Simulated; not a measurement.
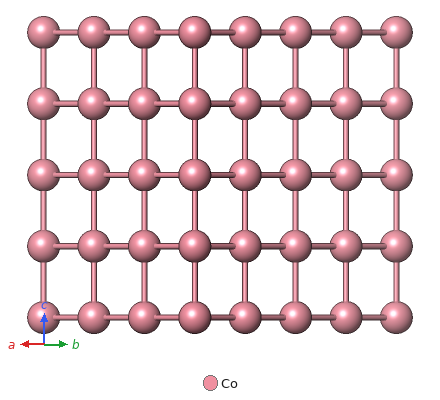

Co (Pm-3m, No. 221): coordinates from a relaxation with DFT, RPBE, plane waves (420 eV) with PAW, scalar-relativistic; the starting structure was generated, so it need not be a known form of this composition.

```xyz
1
Lattice="2.3655 0.0000 0.0000 0.0000 2.3655 0.0000 0.0000 0.0000 2.3655" Properties=species:S:1:pos:R:3 pbc="T T T"
Co    0.0000    0.0000    0.0000
```

Q: What will a dark-field STEM-like image along [110] show? Simulation: incoherent imaging, intensity Z^1.7 per atom, probe width 1.12 Å, thin sample. The probe carries 15 % of its weight in a tail 2.5 times as wide.

A: The columns repeat on a rectangular net of 1.67 × 2.37 Å (plane group p2mm). All columns are alike (Co). The shortest distance between visible columns is 1.67 Å in projection. Along the beam the structure repeats every 3.35 Å (by the cell; the image doesn't show it).

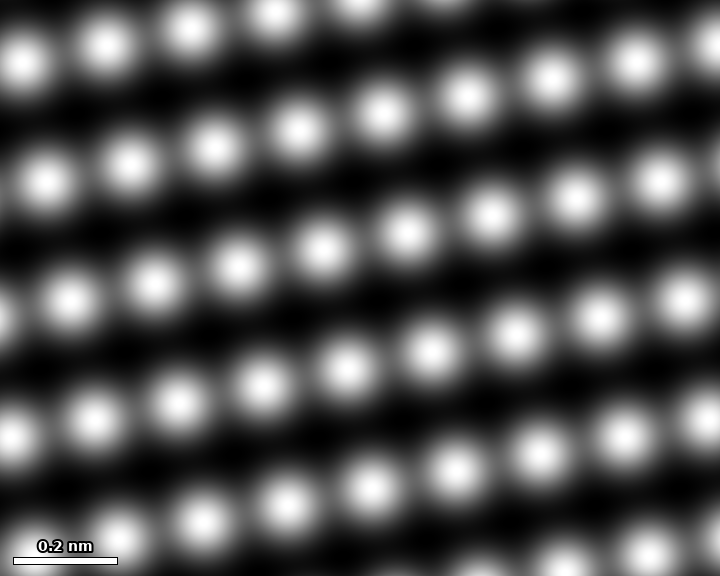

The simulated image.

The RPBE relaxation behind this took 10 s on 2 threads (processor not recorded). The program was a development build.
